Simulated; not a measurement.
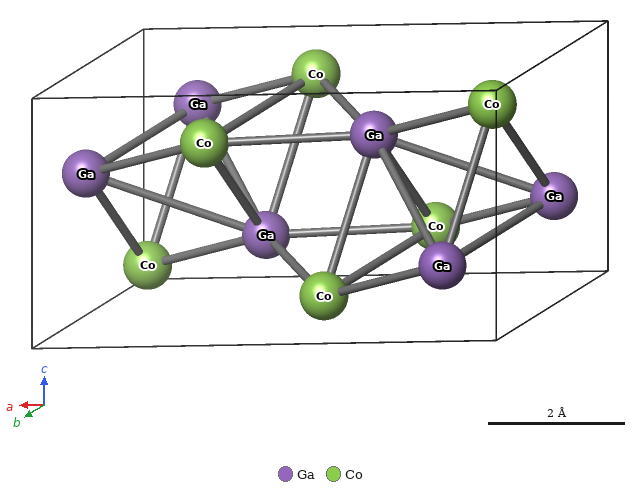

Phonons of crystalline GaCo (a generated structure), at the zone centre. A ball-and-stick model of the conventional cell (2 times the calculation's cell), seen from a free direction. Lengths and directions refer to the drawn axes.

Theory: DFT PBE, scalar-relativistic, plane waves, PAW. Set-up: plane-wave cutoff 420 eV; k-point mesh 18 × 18 × 12; occupations gaussian; smearing width 0.2 eV; collinear spin.

The frequencies depend somewhat on the k-mesh and the smearing.

### Which optical modes does it have, at what frequencies, and is it stable there?

The calculation's cell holds 4 atoms, so there are 9 optical modes, in 9 levels. The optical modes span 4A_g + 2B_g + A_u + 2B_u. No level is unstable.

```json
{"level": "1", "symmetry": "A_g", "frequency (cm⁻¹)": "108", "activity": "Raman-active"}
{"level": "2", "symmetry": "B_g", "frequency (cm⁻¹)": "120", "activity": "Raman-active"}
{"level": "3", "symmetry": "A_g", "frequency (cm⁻¹)": "134", "activity": "Raman-active"}
{"level": "4", "symmetry": "B_g", "frequency (cm⁻¹)": "172", "activity": "Raman-active"}
{"level": "5", "symmetry": "A_u", "frequency (cm⁻¹)": "182", "activity": "infrared-active"}
{"level": "6", "symmetry": "B_u", "frequency (cm⁻¹)": "185", "activity": "infrared-active"}
{"level": "7", "symmetry": "A_g", "frequency (cm⁻¹)": "254", "activity": "Raman-active"}
{"level": "8", "symmetry": "B_u", "frequency (cm⁻¹)": "263", "activity": "infrared-active"}
{"level": "9", "symmetry": "A_g", "frequency (cm⁻¹)": "267", "activity": "Raman-active"}
```

In this calculation the crystal has no gap, so free carriers would screen its infrared response.

The displacement patterns, 6 of the levels:

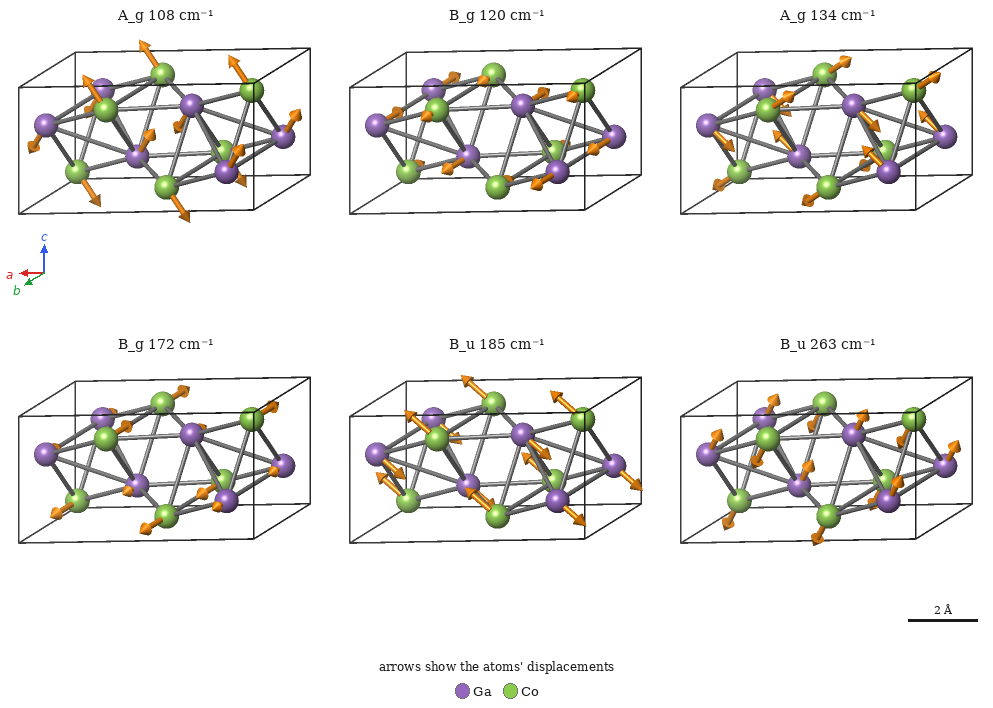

Cost: the run behind this (3 SCF iterations) took 20 min on 4 threads of Intel Xeon 6975P-C (Granite Rapids), with a peak memory of 6.4 GiB. The command was `dft run input.yaml --threads 4 --pin off --max-ram 8192MiB --backend cpu --events-out ev --progress --plain --runs-dir out`. The host was shared, so the time is rough. The program was a development build.
